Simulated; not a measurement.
**GaSb: geometry relaxation**

GaSb (Fm-3m, 2 atoms in the cell), computed with DFT, PBEsol, plane waves, PAW, no spin polarisation.

The structure was built on a prototype by a generator. Figures and captions count atoms from 1; the log counts them from 0 in places.

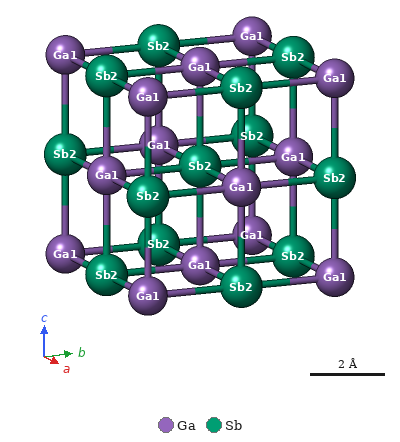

The input geometry (ball-and-stick view of the cell 4 times as large as that of the calculation, set on its symmetry axes, seen slightly off an axis; atoms are numbered from 1 in the order of the input). Near neighbours in the crystal (not all of them lie inside the picture): Ga has 6 Sb at 2.77 Å; Sb has 6 Ga at 2.77 Å.

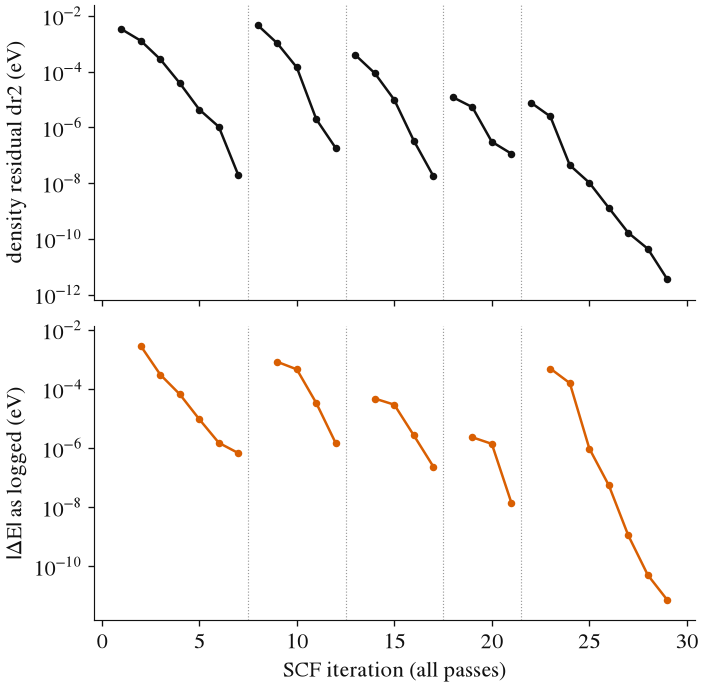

Convergence of the self-consistent field: density residual dr2 and size of the energy change against the SCF iteration. The dotted lines part the SCF passes of the relaxation: geometry steps, rejected trials and re-solves on a re-selected basis. The 5 passes take 4 to 8 iterations each, 29 in all.

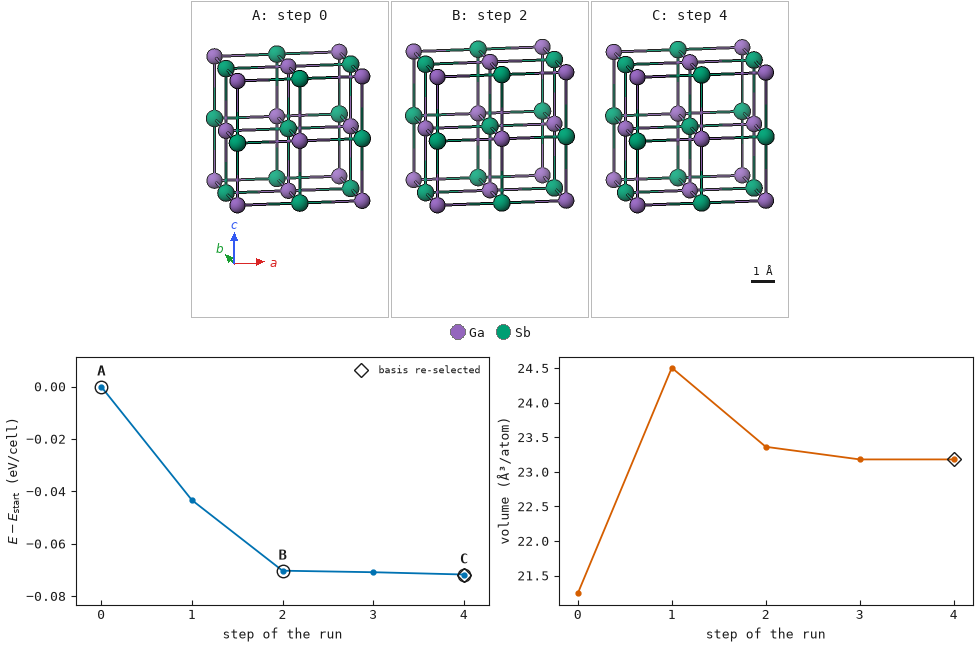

Frames of the relaxation (ball-and-stick view of the cell 4 times as large as that of the calculation, set on its symmetry axes, seen slightly off an axis) above the curves, on which the letters mark them (the first geometry is step 0 here and step 1 in the log).

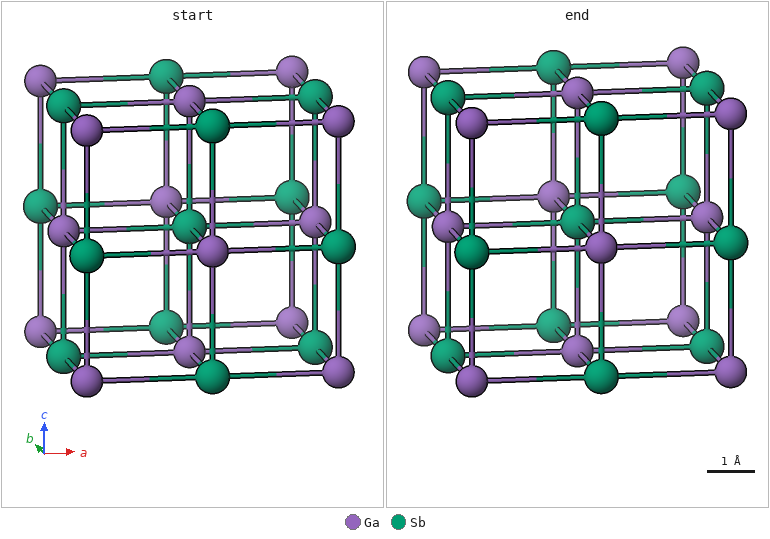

Before (left) and after (right) the relaxation, at one scale (ball-and-stick view of the cell 4 times as large as that of the calculation, set on its symmetry axes, seen slightly off an axis). After 3 geometry steps the energy has fallen by 70.9 meV per cell of the calculation. All forces vanish by symmetry, so only the cell relaxes. The pressure goes from 6.69 to 0.00 GPa. The atoms keep their places relative to the cell (all moves are under 0.005 Å). The volume changes by +9.1 %, with a = b = c 5.539 → 5.703 Å (+2.9 %). Among the contacts that change: Ga1–Sb2 2.770 → 2.851 Å. The space group stays Fm-3m (No. 225). A last SCF at the same geometry on a re-selected plane-wave basis shifts the energy by −0.9 meV per cell of the calculation. (Atoms are counted from 1 in the order of the input.)

These pictures come from the run below.

**The input**
```yaml
crystal:
  lattice:
    - [0.0, 2.769588, 2.769588]
    - [2.769588, 0.0, 2.769588]
    - [2.769588, 2.769588, 0.0]
  atoms:
    - { symbol: Ga, position: [0.0, 0.0, 0.0] }
    - { symbol: Sb, position: [0.5, 0.5, 0.5] }
kpoints:
  mp_grid: { grid: [6, 6, 6] }
hamiltonian:
  xc: pbesol
scf:
  occupations: { method: fermi_dirac, width: 0.03 }
relax:
  f_tol: 0.01
  cell: {}
  max_steps: 120
```

Run as:
```bash
dft run input.yaml --threads 2 --pin off --max-ram 2211MiB --backend cpu --events-out ev --progress --plain --runs-dir out
```

**Output**
```
Engine: dft, x86_64-unknown-linux-gnu
Pseudopotentials: kind: paw
Pseudopotential: Ga, paw, valence charge 13, recommended cutoff 420 eV (normal), Ga.paw
Pseudopotential: Sb, paw, valence charge 15, recommended cutoff 420 eV (normal), Sb.paw
Functional definition: PBEsol
  exchange = pbesol_x
  correlation = pbesol_c
Crystal: 2 atoms, lattice volume = 42.489 Å³
Basis set: ecut = 420 eV, 869 PW (Γ), exchange–correlation on 54×54×54 points (8 copies of the dense FFT grid, shifted against one another)
Bands: 18, of which v1, the nominal top of the filled ones, is band 14 counted from 1 (13 counted from 0)
Symmetry: 48 space group operations
Space group: Fm-3m (ITA 225), of the structure as read, at distance tolerance 3.5e-5 Å
k-points: 16 of 216
Non-local potential: Ga, projectors of the file, l = 0: 2, l = 1: 2, l = 2: 3, l = 3: 1
Non-local potential: Sb, projectors of the file, l = 0: 2, l = 1: 2, l = 2: 2, l = 3: 2
PAW form: soft (Blöchl's): semilocal exchange-correlation on the pseudo side does not see the compensation charge
PAW frozen core: Ga, regenerated for the run's functional, and the local potential with it (the file was generated under x = pbe(κ = 0.804, μ = 0.2195149727645171), c = pbe(β = 0.06672455060314922))
PAW frozen core: Sb, regenerated for the run's functional, and the local potential with it (the file was generated under x = pbe(κ = 0.804, μ = 0.2195149727645171), c = pbe(β = 0.06672455060314922))
PAW one-centre angular grid: Ga, 590 points (default); XC on 64 Gauss nodes
PAW one-centre angular grid: Sb, 590 points (default); XC on 64 Gauss nodes
Initial density: superposition of atomic densities (neutral atoms: chi_scale 0, normalization atom), corrected by the library's trained network
Initial wavefunctions: pseudopotential atomic-orbital guess
Functional: x = pbesol(κ = 0.804, μ = 0.12345679012345678), c = pbesol(β = 0.046)
SCF iter   1: F=—  HF=-10151.119195 eV  |F-HF|=—  |Δ(HF+E_count)|=         —  Δρ=2.97e-3  dr2=3.41e-3  ethr=1.77e-3  ⟨swp⟩=6.1  Hψ=1406  notcnv=0
preconditioner: auto → Kerker (q_TF=auto, 2.545 Å⁻¹)  [metal: Δε(μ)=0.013 eV  Ē_g=21.631 eV  σ=0.030 eV  W_gap=0.11  n_scr=14 (ndim 8)  ℏωp=30.1 eV  f_vac=0.000  D(μ)=2.14/eV (n_scr^D=14)]
SCF iter   2: F=—  HF=-10151.116320 eV  |F-HF|=—  |Δ(HF+E_count)|=   2.87e-3  Δρ=1.75e-3  dr2=1.30e-3  ethr=1.22e-5  ⟨swp⟩=2.0  Hψ=610  notcnv=0  defer=1
SCF iter   3: F=—  HF=-10151.116011 eV  |F-HF|=—  |Δ(HF+E_count)|=   3.08e-4  Δρ=6.52e-4  dr2=2.81e-4  ethr=4.63e-6  ⟨swp⟩=2.9  Hψ=525  notcnv=0  defer=1
SCF iter   4: F=—  HF=-10151.115945 eV  |F-HF|=—  |Δ(HF+E_count)|=   6.66e-5  Δρ=2.90e-4  dr2=3.90e-5  ethr=1.00e-6  ⟨swp⟩=2.0  Hψ=408  notcnv=0  defer=1
SCF iter   5: F=—  HF=-10151.115954 eV  |F-HF|=—  |Δ(HF+E_count)|=   9.53e-6  Δρ=8.58e-5  dr2=4.41e-6  ethr=1.39e-7  ⟨swp⟩=2.0  Hψ=371  notcnv=0  defer=1
SCF iter   6: F=—  HF=-10151.115953 eV  |F-HF|=—  |Δ(HF+E_count)|=   1.52e-6  Δρ=6.70e-5  dr2=1.06e-6  ethr=1.58e-8  ⟨swp⟩=2.1  Hψ=499  notcnv=0  defer=1
SCF iter   7: F=-10151.115952 eV  HF=-10151.115952 eV  |F-HF|=1.31e-8  |Δ(HF+E_count)|=   6.82e-7  Δρ=6.98e-6  dr2=1.95e-8  ethr=3.57e-10  ⟨swp⟩=3.1  Hψ=1210  notcnv=0
SCF 1 converged in 7 iterations: F = -10151.115952 eV  dr2 = 1.95e-8
  greatest PAW one-centre occupation: 0.996 electrons in one spin orbital (limit 2), on the Sb atom at site 1 (counted from 0), in its partial waves of l = 2
relax step   1: F+E_penalty+E_count = -10151.11595208 eV  Δ(F+E_penalty+E_count) = +0.000e0 eV  max|allowed force component| = 2.727e-29 eV/Å  Δτ_max = 0.0000 Å  P = +6.694 GPa  Ω = 42.489 Å³  (7 SCF iters, dr2 threshold 1.00e-7 eV, accepted)
Crystal: 2 atoms, lattice volume = 49.011 Å³
Basis set: ecut = 420 eV, 941 PW (Γ), exchange–correlation on 54×54×54 points (8 copies of the dense FFT grid, shifted against one another)
Initial density: handed on by an earlier stage of this run
Initial wavefunctions: those handed on with the density
iter 1 solved again at ethr=1.54e-5 eV; its pass at ethr=3.10e-3 eV (dr2=4.32e-3 eV) is discarded
SCF iter   1: F=—  HF=-10151.158010 eV  |F-HF|=—  |Δ(HF+E_count)|=         —  Δρ=3.45e-3  dr2=4.67e-3  ethr=1.54e-5  ⟨swp⟩=1.8  Hψ=2168  notcnv=0
preconditioner: auto → none  [insulator: Δε(μ)=0.109 eV  Ē_g=14.521 eV  σ=0.030 eV  W_gap=0.59  n_scr=14 (ndim 8)  ℏωp=22.5 eV  f_vac=0.000  D(μ)=2.94/eV (n_scr^D=26)  ε∞_Penn≈3.4]
SCF iter   2: F=—  HF=-10151.158844 eV  |F-HF|=—  |Δ(HF+E_count)|=   8.34e-4  Δρ=1.76e-3  dr2=1.05e-3  ethr=1.54e-5  ⟨swp⟩=2.2  Hψ=444  notcnv=0
SCF iter   3: F=—  HF=-10151.159309 eV  |F-HF|=—  |Δ(HF+E_count)|=   4.65e-4  Δρ=3.88e-4  dr2=1.43e-4  ethr=3.75e-6  ⟨swp⟩=1.9  Hψ=328  notcnv=0
SCF iter   4: F=—  HF=-10151.159275 eV  |F-HF|=—  |Δ(HF+E_count)|=   3.35e-5  Δρ=5.44e-5  dr2=1.97e-6  ethr=5.09e-7  ⟨swp⟩=2.1  Hψ=499  notcnv=0
SCF iter   5: F=-10151.159274 eV  HF=-10151.159274 eV  |F-HF|=2.89e-10  |Δ(HF+E_count)|=   1.46e-6  Δρ=2.40e-5  dr2=1.81e-7  ethr=7.14e-10  ⟨swp⟩=5.2  Hψ=1187  notcnv=0
SCF 2 converged in 5 iterations: F = -10151.159274 eV  dr2 = 1.81e-7
relax step   2: F+E_penalty+E_count = -10151.15927393 eV  Δ(F+E_penalty+E_count) = -4.332e-2 eV  max|allowed force component| = 1.626e-28 eV/Å  Δτ_max = 0.0000 Å  P = -3.131 GPa  Ω = 49.011 Å³  energy of the carried Pulay correction = -1.666e-3 eV  (5 SCF iters, dr2 threshold 2.00e-7 eV, accepted)
Crystal: 2 atoms, lattice volume = 46.725 Å³
iter 1 solved again at ethr=1.32e-6 eV; its pass at ethr=3.10e-3 eV (dr2=3.69e-4 eV) is discarded
SCF iter   1: F=—  HF=-10151.186165 eV  |F-HF|=—  |Δ(HF+E_count)|=         —  Δρ=1.03e-3  dr2=4.01e-4  ethr=1.32e-6  ⟨swp⟩=2.0  Hψ=2000  notcnv=0
preconditioner: auto → none  [insulator: Δε(μ)=0.092 eV  Ē_g=14.731 eV  σ=0.030 eV  W_gap=0.50  n_scr=14 (ndim 8)  ℏωp=23.0 eV  f_vac=0.000  D(μ)=2.87/eV (n_scr^D=26)  ε∞_Penn≈3.4]
SCF iter   2: F=—  HF=-10151.186213 eV  |F-HF|=—  |Δ(HF+E_count)|=   4.78e-5  Δρ=5.25e-4  dr2=8.86e-5  ethr=1.32e-6  ⟨swp⟩=1.4  Hψ=334  notcnv=0
SCF iter   3: F=—  HF=-10151.186242 eV  |F-HF|=—  |Δ(HF+E_count)|=   2.96e-5  Δρ=1.08e-4  dr2=9.83e-6  ethr=3.16e-7  ⟨swp⟩=1.9  Hψ=377  notcnv=0
SCF iter   4: F=—  HF=-10151.186240 eV  |F-HF|=—  |Δ(HF+E_count)|=   2.72e-6  Δρ=2.75e-5  dr2=3.36e-7  ethr=3.51e-8  ⟨swp⟩=2.1  Hψ=450  notcnv=0
SCF iter   5: F=-10151.186239 eV  HF=-10151.186239 eV  |F-HF|=9.73e-9  |Δ(HF+E_count)|=   2.39e-7  Δρ=7.23e-6  dr2=1.81e-8  ethr=7.14e-10  ⟨swp⟩=4.9  Hψ=1082  notcnv=0
SCF 3 converged in 5 iterations: F = -10151.186239 eV  dr2 = 1.81e-8
relax step   3: F+E_penalty+E_count = -10151.18623933 eV  Δ(F+E_penalty+E_count) = -2.697e-2 eV  max|allowed force component| = 2.020e-29 eV/Å  Δτ_max = 0.0000 Å  P = -0.452 GPa  Ω = 46.725 Å³  energy of the carried Pulay correction = -1.110e-3 eV  (5 SCF iters, dr2 threshold 2.00e-7 eV, accepted)
Crystal: 2 atoms, lattice volume = 46.360 Å³
Basis set: ecut = 420 eV, 893 PW (Γ), exchange–correlation on 54×54×54 points (8 copies of the dense FFT grid, shifted against one another)
iter 1 solved again at ethr=4.78e-8 eV; its pass at ethr=3.10e-3 eV (dr2=1.34e-5 eV) is discarded
SCF iter   1: F=—  HF=-10151.186819 eV  |F-HF|=—  |Δ(HF+E_count)|=         —  Δρ=1.95e-4  dr2=1.22e-5  ethr=4.78e-8  ⟨swp⟩=3.0  Hψ=1920  notcnv=0
preconditioner: auto → Kerker (q_TF=auto, 2.508 Å⁻¹)  [metal: Δε(μ)=0.094 eV  Ē_g=14.767 eV  σ=0.030 eV  W_gap=0.50  n_scr=14 (ndim 8)  ℏωp=23.1 eV  f_vac=0.000  D(μ)=2.81/eV (n_scr^D=26)]
SCF iter   2: F=—  HF=-10151.186821 eV  |F-HF|=—  |Δ(HF+E_count)|=   2.34e-6  Δρ=1.28e-4  dr2=5.39e-6  ethr=4.37e-8  ⟨swp⟩=1.0  Hψ=288  notcnv=0
SCF iter   3: F=—  HF=-10151.186822 eV  |F-HF|=—  |Δ(HF+E_count)|=   1.40e-6  Δρ=2.49e-5  dr2=3.07e-7  ethr=1.93e-8  ⟨swp⟩=1.9  Hψ=417  notcnv=0
SCF iter   4: F=-10151.186822 eV  HF=-10151.186822 eV  |F-HF|=4.57e-8  |Δ(HF+E_count)|=   1.44e-8  Δρ=1.44e-5  dr2=1.15e-7  ethr=7.14e-10  ⟨swp⟩=4.8  Hψ=1053  notcnv=0
SCF 4 converged in 4 iterations: F = -10151.186822 eV  dr2 = 1.15e-7
relax step   4: F+E_penalty+E_count = -10151.18682229 eV  Δ(F+E_penalty+E_count) = -5.830e-4 eV  max|allowed force component| = 1.210e-29 eV/Å  Δτ_max = 0.0000 Å  P = +0.013 GPa  Ω = 46.360 Å³  energy of the carried Pulay correction = -1.018e-3 eV  (4 SCF iters, dr2 threshold 2.00e-7 eV, accepted)
Initial wavefunctions: pseudopotential atomic-orbital guess (no wavefunctions were taken with the density)
iter 1 solved again at ethr=2.37e-7 eV; its pass at ethr=3.10e-3 eV (dr2=6.65e-5 eV) is discarded
SCF iter   1: F=—  HF=-10151.187041 eV  |F-HF|=—  |Δ(HF+E_count)|=         —  Δρ=8.37e-4  dr2=7.85e-6  ethr=2.37e-7  ⟨swp⟩=2.9  Hψ=2126  notcnv=0
preconditioner: auto → Kerker (q_TF=auto, 2.508 Å⁻¹)  [metal: Δε(μ)=0.094 eV  Ē_g=14.768 eV  σ=0.030 eV  W_gap=0.50  n_scr=14 (ndim 8)  ℏωp=23.1 eV  f_vac=0.000  D(μ)=2.80/eV (n_scr^D=26)]
SCF iter   2: F=—  HF=-10151.187536 eV  |F-HF|=—  |Δ(HF+E_count)|=   4.95e-4  Δρ=4.27e-4  dr2=2.49e-6  ethr=2.80e-8  ⟨swp⟩=2.8  Hψ=427  notcnv=0
SCF iter   3: F=—  HF=-10151.187695 eV  |F-HF|=—  |Δ(HF+E_count)|=   1.59e-4  Δρ=4.01e-5  dr2=4.42e-8  ethr=8.89e-9  ⟨swp⟩=2.0  Hψ=416  notcnv=0
SCF iter   4: F=—  HF=-10151.187696 eV  |F-HF|=—  |Δ(HF+E_count)|=   9.73e-7  Δρ=9.38e-6  dr2=1.04e-8  ethr=1.58e-10  ⟨swp⟩=2.0  Hψ=432  notcnv=0
SCF iter   5: F=—  HF=-10151.187696 eV  |F-HF|=—  |Δ(HF+E_count)|=   5.54e-8  Δρ=1.70e-6  dr2=1.30e-9  ethr=3.72e-11  ⟨swp⟩=2.0  Hψ=408  notcnv=0
SCF iter   6: F=—  HF=-10151.187696 eV  |F-HF|=—  |Δ(HF+E_count)|=   1.11e-9  Δρ=5.72e-7  dr2=1.65e-10  ethr=4.65e-12  ⟨swp⟩=2.0  Hψ=429  notcnv=0
SCF iter   7: F=—  HF=-10151.187696 eV  |F-HF|=—  |Δ(HF+E_count)|=  5.09e-11  Δρ=2.54e-7  dr2=4.42e-11  ethr=1.00e-12  ⟨swp⟩=1.0  Hψ=288  notcnv=0
SCF iter   8: F=-10151.187696 eV  HF=-10151.187696 eV  |F-HF|=1.82e-12  |Δ(HF+E_count)|=  7.28e-12  Δρ=7.14e-8  dr2=3.55e-12  ethr=1.00e-12  ⟨swp⟩=5.4  Hψ=1161  notcnv=0
SCF 5 converged in 8 iterations: F = -10151.187696 eV  dr2 = 3.55e-12
relax step   5: F+E_penalty+E_count = -10151.18769588 eV  Δ(F+E_penalty+E_count) = -8.736e-4 eV  max|allowed force component| = 2.316e-29 eV/Å  Δτ_max = 0.0000 Å  P = +0.004 GPa  Ω = 46.360 Å³  stress off target by 3.76e-3 GPa  SCF on the basis re-selected at this cell (its energy is not comparable with the rows above)  (8 SCF iters)
basis re-selected at this cell: Δ(F+E_penalty+E_count) = -8.736e-4 eV, ΔP = -0.009 GPa vs the last step (what re-selecting the basis moved, of the pressure what is left beyond the Pulay correction that the steps carried, after the strain that the cell walked since its last selection, with what the two solves' SCF thresholds leave and, on support functions, any second-order correction that the steps lacked; it is no measure of the basis error at this ecutwfc). This SCF's stress stands 3.76e-3 GPa from its target on what of the cell is left free (relax.cell.stress_tol is 5.00e-2 GPa) and its largest allowed force component is 2.32e-29 eV/Å (relax.f_tol is 1.00e-2 eV/Å): within both
SCF converged after 8 iterations
Free energy (F): -10151.187696 eV
Harris-Foulkes:  -10151.187696 eV  (|F-HF|=1.82e-12)
Internal energy: -10151.179547 eV  (E = F + TS)
E sigma→0 (E₀):  -10151.183621 eV
Entropy (-TS):   -0.008149 eV (-4.075 meV/atom)
Fermi energy:    10.401462 eV
--- Per-component energies (eV) ---
  E_band       = -188.685765
  E_kinetic    = 323.449449
  E_local      = -3343.572990  (includes V_loc(G=0)·N_el)
  E_nonlocal   = 788.890840
  E_hartree    = 1550.472359
  E_xc         = -206.496687
  E_vxc        = -155.294339  (∫ρ·V_xc dr)
  E_paw        = -6447.798397  (= ΣΔE_a)
  E_vpaw       = -903.103252  (= ΣTr[D̂ρ^β])
  E_aug_tail   = -0.000131  (compensation charges beyond the density's cutoff)
  E_ewald      = -2817.318824
  E_core_change = 1.194835  (= ΣΔE_core)
  E_smearing   = -0.008149  (= −TS)
  E_closure    = -0.000000  (closes the sum)
  Σ components = -10151.187696   (vs F -10151.187696, Δ=0.00e0)
--- Forces (eV/Å), atoms counted from 1 ---
  atom   1  Ga    -0.00000000     0.00000000    -0.00000000
  atom   2  Sb     0.00000000    -0.00000000    -0.00000000
  max |Σ_I F_I| component: 4.62e-29 eV/Å
--- Stress (GPa, compression-positive) ---
        0.003756      -0.000000       0.000000
       -0.000000       0.003756      -0.000000
        0.000000      -0.000000       0.003756
  P = ⅓ Tr σ = 0.0038 GPa (0.038 kbar)
--- Relaxed structure (4 steps of the walk, 4 accepted, 1 SCFs on fresh bases) ---
  F+E_penalty+E_count = -10151.18769588 eV   max|allowed force component| = 2.316e-29 eV/Å   (the final SCF, on the basis selected at the relaxed cell)
  cell:  # Å, volume = 46.3605 Å³
    - [7.209155274667119e-34, 2.8512767156399974, 2.8512767156399974]
    - [2.8512767156399974, -5.147121905104686e-34, 2.8512767156399974]
    - [2.8512767156399974, 2.8512767156399974, 2.1655331139806247e-34]
  atoms:
    - { symbol: Ga, position: [3.187181238450747e-35, -3.476924987397149e-35, -2.897437489506453e-35] }
    - { symbol: Sb, position: [0.5, 0.5, 0.5] }
```

**Trajectory as extended XYZ (Å, eV, eV/Å), 5 frames, from step=1 to step=5**
```
2
Lattice="0.0000 2.7696 2.7696 2.7696 0.0000 2.7696 2.7696 2.7696 0.0000" Properties=species:S:1:pos:R:3:forces:R:3 step=1 energy=-10151.11595 pressure_GPa=6.69
Ga    0.0000    0.0000    0.0000    0.0000   0.0000   0.0000
Sb    2.7696    2.7696    2.7696    0.0000   0.0000   0.0000
2
Lattice="0.0000 2.9046 2.9046 2.9046 0.0000 2.9046 2.9046 2.9046 0.0000" Properties=species:S:1:pos:R:3:forces:R:3 step=2 energy=-10151.15927 pressure_GPa=-3.13
Ga    0.0000    0.0000    0.0000    0.0000   0.0000   0.0000
Sb    2.9046    2.9046    2.9046    0.0000   0.0000   0.0000
2
Lattice="0.0000 2.8587 2.8587 2.8587 0.0000 2.8587 2.8587 2.8587 0.0000" Properties=species:S:1:pos:R:3:forces:R:3 step=3 energy=-10151.18624 pressure_GPa=-0.45
Ga    0.0000    0.0000    0.0000    0.0000   0.0000   0.0000
Sb    2.8587    2.8587    2.8587    0.0000   0.0000   0.0000
2
Lattice="0.0000 2.8513 2.8513 2.8513 0.0000 2.8513 2.8513 2.8513 0.0000" Properties=species:S:1:pos:R:3:forces:R:3 step=4 energy=-10151.18682 pressure_GPa=0.01
Ga    0.0000    0.0000    0.0000    0.0000   0.0000   0.0000
Sb    2.8513    2.8513    2.8513    0.0000   0.0000   0.0000
2
Lattice="0.0000 2.8513 2.8513 2.8513 0.0000 2.8513 2.8513 2.8513 0.0000" Properties=species:S:1:pos:R:3:forces:R:3 step=5 energy=-10151.18770 pressure_GPa=0.00
Ga    0.0000    0.0000    0.0000    0.0000   0.0000   0.0000
Sb    2.8513    2.8513    2.8513    0.0000   0.0000   0.0000
```

**Results in brief**

- outcome: converged
- space group (tolerance 0.01 Å): Fm-3m (225)
- electrons treated: 28
- free energy: −10151.1877 eV
- Fermi energy: 10.401 eV
- pressure: 0.00 GPa
- final volume: 46.36 Å³
- largest force (length of the vector) at the end: under 0.001 eV/Å
- final cell: a = 4.032 Å, b = 4.032 Å, c = 4.032 Å, α = 60.00°, β = 60.00°, γ = 60.00°
- hardware: 2 threads of Intel Xeon @ 2.50GHz (Skylake/Cascade Lake), 32 GiB of memory available, shared host
- wall time: 2.6 s (CPU time 4.7 s)
- peak memory: 0.38 GiB
